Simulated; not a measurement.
NaCl: phonon calculation (part 2 of 2)

Continued. System: NaCl (Pm-3m, 2 atoms in the cell). Method: DFT PBE, scalar-relativistic, plane waves, PAW, no spin polarisation; cutoff 420 eV, 8×8×8 k-mesh, fixed occupations. It belongs to a series of runs on one base structure; here: response run with fd0.1.

Geometry of the input (Å; fractional positions):
```
3.4477  0.0000  0.0000
0.0000  3.4477  0.0000
0.0000  0.0000  3.4477
Na 0.0000  0.0000  0.0000
Cl 0.5000  0.5000  0.5000
```

## Output, continued
```
SCF iter   1: F=—  HF=-2569.235008 eV  |F-HF|=—  |Δ(HF+E_count)|=         —  Δρ=1.31e-3  dr2=4.36e-4  ethr=8.92e-6  ⟨swp⟩=2.2  Hψ=5567  notcnv=0  defer=122
preconditioner: auto → none  [insulator: Δε(μ)=4.142 eV  Ē_g=13.646 eV  n_scr=6 (ndim 8)  ℏωp=16.4 eV  f_vac=0.008  ε∞_Penn≈2.4]
SCF iter   2: F=—  HF=-2569.235101 eV  |F-HF|=—  |Δ(HF+E_count)|=   9.30e-5  Δρ=5.98e-4  dr2=9.24e-5  ethr=2.72e-6  ⟨swp⟩=2.0  Hψ=882  notcnv=0  defer=121
SCF iter   3: F=—  HF=-2569.235136 eV  |F-HF|=—  |Δ(HF+E_count)|=   3.42e-5  Δρ=1.14e-4  dr2=3.45e-6  ethr=5.77e-7  ⟨swp⟩=2.5  Hψ=1116  notcnv=0  defer=48
SCF iter   4: F=—  HF=-2569.235132 eV  |F-HF|=—  |Δ(HF+E_count)|=   4.12e-6  Δρ=1.73e-5  dr2=5.68e-8  ethr=2.16e-8  ⟨swp⟩=2.0  Hψ=976  notcnv=0  defer=1
SCF iter   5: F=—  HF=-2569.235133 eV  |F-HF|=—  |Δ(HF+E_count)|=   1.69e-6  Δρ=1.21e-6  dr2=5.00e-10  ethr=3.55e-10  ⟨swp⟩=2.0  Hψ=1036  notcnv=0  defer=1
SCF iter   6: F=-2569.235133 eV  HF=-2569.235133 eV  |F-HF|=4.96e-11  |Δ(HF+E_count)|=  3.00e-11  Δρ=4.28e-7  dr2=8.05e-11  ethr=1.00e-12  ⟨swp⟩=4.9  Hψ=2687  notcnv=0
SCF 6 converged in 6 iterations: F = -2569.235133 eV  dr2 = 8.05e-11
WARN: the harmonic batch is taken at displacements of 0.05 Å and a dr2 threshold of 1.0e-9 eV from here on, in place of the typed 0.1 Å and 1.0e-9 eV, a step that its levels, its solves or its constants may not bear out (scf.occupations.method, Limitations); of what is allowed (1 % of a squared frequency or a pattern's product, and what the solves leave) the two part by 3.85
the harmonic batch is solved at displacements of 0.025 Å and a dr2 threshold of 1.0e-9 eV too, to whose constants those of 0.05 Å and 1.0e-9 eV are held (scf.occupations.method, Limitations)
SCF iter   1: F=—  HF=-2569.235769 eV  |F-HF|=—  |Δ(HF+E_count)|=         —  Δρ=8.67e-4  dr2=4.42e-4  ethr=1.77e-3  ⟨swp⟩=4.9  Hψ=2127  notcnv=0  defer=54
SCF iter   2: F=—  HF=-2569.236213 eV  |F-HF|=—  |Δ(HF+E_count)|=   4.45e-4  Δρ=1.27e-3  dr2=1.01e-3  ethr=2.76e-6  ⟨swp⟩=2.0  Hψ=1033  notcnv=0  defer=62
SCF iter   3: F=—  HF=-2569.235966 eV  |F-HF|=—  |Δ(HF+E_count)|=   2.48e-4  Δρ=7.22e-4  dr2=3.32e-4  ethr=2.76e-6  ⟨swp⟩=2.0  Hψ=503  notcnv=0  defer=61
SCF iter   4: F=—  HF=-2569.235855 eV  |F-HF|=—  |Δ(HF+E_count)|=   1.10e-4  Δρ=1.87e-4  dr2=2.23e-5  ethr=2.07e-6  ⟨swp⟩=2.0  Hψ=514  notcnv=0  defer=58
SCF iter   5: F=—  HF=-2569.235828 eV  |F-HF|=—  |Δ(HF+E_count)|=   2.69e-5  Δρ=1.42e-4  dr2=1.31e-5  ethr=1.39e-7  ⟨swp⟩=2.0  Hψ=560  notcnv=0  defer=3
SCF iter   6: F=—  HF=-2569.235827 eV  |F-HF|=—  |Δ(HF+E_count)|=   1.50e-6  Δρ=8.22e-5  dr2=4.36e-6  ethr=8.19e-8  ⟨swp⟩=1.0  Hψ=420  notcnv=0
SCF iter   7: F=—  HF=-2569.235826 eV  |F-HF|=—  |Δ(HF+E_count)|=   1.00e-6  Δρ=4.37e-5  dr2=1.23e-6  ethr=2.73e-8  ⟨swp⟩=1.2  Hψ=451  notcnv=0
SCF iter   8: F=—  HF=-2569.235826 eV  |F-HF|=—  |Δ(HF+E_count)|=   7.77e-7  Δρ=1.76e-5  dr2=2.01e-7  ethr=7.72e-9  ⟨swp⟩=2.0  Hψ=494  notcnv=0
SCF iter   9: F=—  HF=-2569.235826 eV  |F-HF|=—  |Δ(HF+E_count)|=   5.88e-8  Δρ=5.62e-6  dr2=2.06e-8  ethr=1.26e-9  ⟨swp⟩=2.0  Hψ=504  notcnv=0
SCF iter  10: F=-2569.235826 eV  HF=-2569.235826 eV  |F-HF|=8.19e-12  |Δ(HF+E_count)|=   6.53e-9  Δρ=1.22e-7  dr2=1.13e-11  ethr=6.25e-12  ⟨swp⟩=4.0  Hψ=2051  notcnv=0
SCF 7 converged in 10 iterations: F = -2569.235826 eV  dr2 = 1.13e-11
iter 1 solved again at ethr=2.04e-5 eV; its pass at ethr=3.10e-3 eV (dr2=3.26e-3 eV) is discarded
SCF iter   1: F=—  HF=-2569.236767 eV  |F-HF|=—  |Δ(HF+E_count)|=         —  Δρ=2.95e-3  dr2=2.27e-3  ethr=2.04e-5  ⟨swp⟩=2.2  Hψ=5395  notcnv=0  defer=118
preconditioner: auto → none  [insulator: Δε(μ)=4.142 eV  Ē_g=13.647 eV  n_scr=6 (ndim 8)  ℏωp=16.4 eV  f_vac=0.008  ε∞_Penn≈2.4]
SCF iter   2: F=—  HF=-2569.235818 eV  |F-HF|=—  |Δ(HF+E_count)|=   9.50e-4  Δρ=1.26e-3  dr2=3.44e-4  ethr=1.42e-5  ⟨swp⟩=3.0  Hψ=1322  notcnv=0  defer=119
SCF iter   3: F=—  HF=-2569.235672 eV  |F-HF|=—  |Δ(HF+E_count)|=   1.46e-4  Δρ=1.65e-4  dr2=6.59e-6  ethr=2.15e-6  ⟨swp⟩=2.0  Hψ=1321  notcnv=0  defer=60
SCF iter   4: F=—  HF=-2569.235653 eV  |F-HF|=—  |Δ(HF+E_count)|=   1.93e-5  Δρ=3.84e-5  dr2=1.85e-7  ethr=4.12e-8  ⟨swp⟩=2.0  Hψ=983  notcnv=0
SCF iter   5: F=—  HF=-2569.235654 eV  |F-HF|=—  |Δ(HF+E_count)|=   1.24e-6  Δρ=2.74e-6  dr2=2.10e-9  ethr=1.15e-9  ⟨swp⟩=2.4  Hψ=1312  notcnv=0
SCF iter   6: F=—  HF=-2569.235654 eV  |F-HF|=—  |Δ(HF+E_count)|=  4.21e-10  Δρ=8.14e-7  dr2=2.36e-10  ethr=1.00e-12  ⟨swp⟩=5.0  Hψ=2834  notcnv=0
SCF iter   7: F=-2569.235654 eV  HF=-2569.235654 eV  |F-HF|=6.37e-12  |Δ(HF+E_count)|=  2.32e-11  Δρ=1.54e-7  dr2=3.50e-12  ethr=1.00e-12  ⟨swp⟩=4.0  Hψ=2338  notcnv=0
SCF 8 converged in 7 iterations: F = -2569.235654 eV  dr2 = 3.50e-12
iter 1 solved again at ethr=7.09e-6 eV; its pass at ethr=3.10e-3 eV (dr2=1.13e-3 eV) is discarded
SCF iter   1: F=—  HF=-2569.235642 eV  |F-HF|=—  |Δ(HF+E_count)|=         —  Δρ=6.54e-4  dr2=1.09e-4  ethr=7.09e-6  ⟨swp⟩=2.1  Hψ=5593  notcnv=0  defer=120
preconditioner: auto → none  [insulator: Δε(μ)=4.141 eV  Ē_g=13.646 eV  n_scr=6 (ndim 8)  ℏωp=16.4 eV  f_vac=0.007  ε∞_Penn≈2.4]
SCF iter   2: F=—  HF=-2569.235666 eV  |F-HF|=—  |Δ(HF+E_count)|=   2.42e-5  Δρ=3.00e-4  dr2=2.32e-5  ethr=6.82e-7  ⟨swp⟩=1.6  Hψ=940  notcnv=0  defer=105
SCF iter   3: F=—  HF=-2569.235656 eV  |F-HF|=—  |Δ(HF+E_count)|=   9.88e-6  Δρ=5.90e-5  dr2=9.56e-7  ethr=1.45e-7  ⟨swp⟩=2.6  Hψ=1128  notcnv=0  defer=18
SCF iter   4: F=—  HF=-2569.235654 eV  |F-HF|=—  |Δ(HF+E_count)|=   2.28e-6  Δρ=8.68e-6  dr2=1.39e-8  ethr=5.98e-9  ⟨swp⟩=2.0  Hψ=977  notcnv=0
SCF iter   5: F=—  HF=-2569.235654 eV  |F-HF|=—  |Δ(HF+E_count)|=   1.30e-8  Δρ=1.06e-6  dr2=5.53e-10  ethr=8.67e-11  ⟨swp⟩=2.0  Hψ=1034  notcnv=0
SCF iter   6: F=-2569.235654 eV  HF=-2569.235654 eV  |F-HF|=6.37e-12  |Δ(HF+E_count)|=  1.03e-10  Δρ=3.12e-7  dr2=1.94e-11  ethr=1.00e-12  ⟨swp⟩=4.6  Hψ=2592  notcnv=0
SCF 9 converged in 6 iterations: F = -2569.235654 eV  dr2 = 1.94e-11
the harmonic batch is taken at displacements of 0.025 Å and a dr2 threshold of 1.0e-9 eV from here on, in place of 0.05 Å and 1.0e-9 eV, a step that its levels, its solves or its constants may not bear out (scf.occupations.method, Limitations); of what is allowed (1 % of a squared frequency or a pattern's product, and what the solves leave) the two part by 0.93
SCF converged after 10 iterations
Free energy (F): -2569.235826 eV
Harris-Foulkes:  -2569.235826 eV  (|F-HF|=8.19e-12)
Internal energy: -2569.235826 eV  (E = F + TS)
E sigma→0 (E₀):  -2569.235826 eV
Fermi energy:    2.771723 eV
--- Per-component energies (eV) ---
  E_band       = -223.055420
  E_kinetic    = 283.360809
  E_local      = -1450.640336  (includes V_loc(G=0)·N_el)
  E_nonlocal   = 143.517759
  E_hartree    = 505.557550
  E_xc         = -147.250388
  E_vxc        = -173.626484  (∫ρ·V_xc dr)
  E_paw        = -922.505808  (= ΣΔE_a)
  E_vpaw       = -36.782306  (= ΣTr[D̂ρ^β])
  E_aug_tail   = 0.000064  (compensation charges beyond the density's cutoff)
  E_ewald      = -981.275476
  E_smearing   = -0.000000  (= −TS)
  E_closure    = 0.000000  (closes the sum)
  Σ components = -2569.235826   (vs F -2569.235826, Δ=0.00e0)
--- Forces (eV/Å), atoms counted from 1 ---
  atom   1  Na    -0.00000000     0.00000000    -0.00000000
  atom   2  Cl     0.00000000    -0.00000000     0.00000000
  max |Σ_I F_I| component: 3.62e-30 eV/Å
--- Band table (eV; the first three rows and the last of 35) ---
  k-point 0: bands = ["-47.3619", "-19.2586", "-19.2586", "-19.2586", "-10.7717", "2.2414", "2.2414", "2.2414", "6.9130", "11.2403", "11.2403", "18.4547"]
  k-point 1: bands = ["-47.3616", "-19.2658", "-19.2579", "-19.2579", "-10.7167", "1.7152", "2.2764", "2.2764", "7.3747", "11.4130", "11.6208", "17.1469"]
  k-point 2: bands = ["-47.3609", "-19.2832", "-19.2564", "-19.2564", "-10.5785", "0.7194", "2.3633", "2.3633", "8.2911", "11.9142", "12.2545", "15.8126"]
  k-point 34: bands = ["-47.3563", "-19.2897", "-19.2897", "-19.2897", "-9.7642", "0.7800", "0.7800", "0.7800", "9.8588", "9.8588", "9.8588", "14.8253"]
--- Phonons: 2 displaced members + reference (amplitude 0.025 Å, Σ member SCF iterations 13) ---
  symmetry images taken by strict's conditions (phonons.symmetry_images: auto; settled by no image being taken that strict refuses)
  ASR residual: 8.810e-5 → 0.000e0 eV/Å²; symmetrization residual: 1.107e-6 eV/Å²
  largest component of a force at the reference: 3.7e-30 eV/Å
  ASR residual per site (eV/Å²): 8.81e-5 3.85e-5
  Γ frequencies (cm⁻¹): 0.00 0.00 0.00 103.81 103.81 103.81
  density of states and harmonic sums: on the 18×18×18 q-mesh, interpolated from the force constants of a 1×1×1 supercell (no non-analytic term)
  largest difference from the sums on the solved wave vectors: F 7.00e-1 eV, S 9.58e-4 and C_V 2.58e-4 eV/K
  zero-point energy: 0.026636 eV/cell   skipped modes (ω ≤ 0): 3   left out of the sums: 8.57e-5 of the cell's modes: C_V's classical limit lies that fraction below 3 k_B per atom; for a crystal, a wire or a layer, F and S can be off by more, and a phonons.interpolated_qmesh denser along its periods is the remedy for the sampling
```

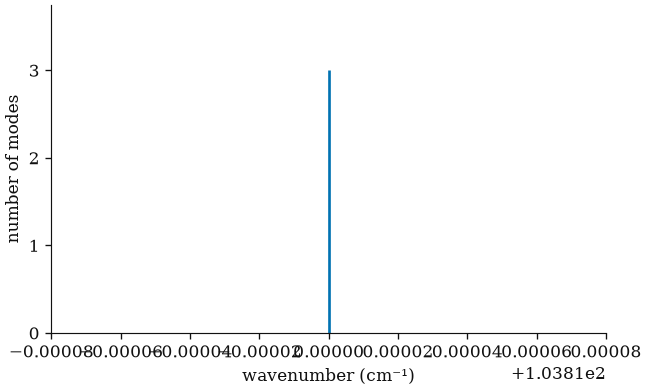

Fig. 1: Optical phonons at the zone centre (no LO–TO term); neighbouring modes closer than 3 cm⁻¹ are counted in one stick. 3 modes from 104 to 104 cm⁻¹, none imaginary.

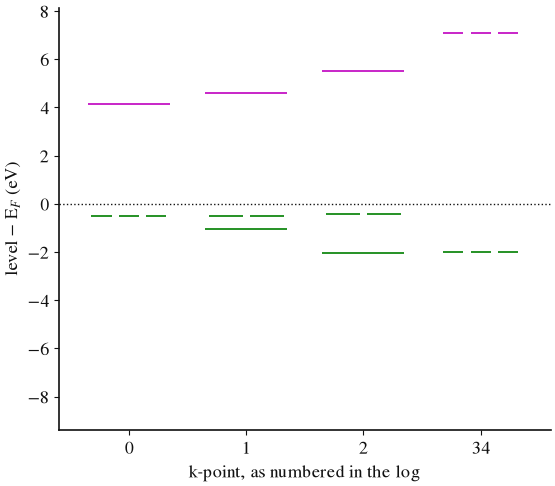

Fig. 2: Kohn–Sham levels near the Fermi level (dotted) at the few k-points that the log prints; levels within 0.02 eV of each other stand side by side. Among these points the highest filled and lowest empty levels are 4.55 eV apart; the gap on the full mesh, 4.14 eV, has an edge at a point that isn't printed.

Time and hardware: the run behind this needed 29 s on one thread (processor not recorded). The command was `dft run input.yaml --threads 1 --pin off --max-ram 1228MiB --backend cpu --events-out ev --progress --plain --runs-dir out`. The program was a development build.
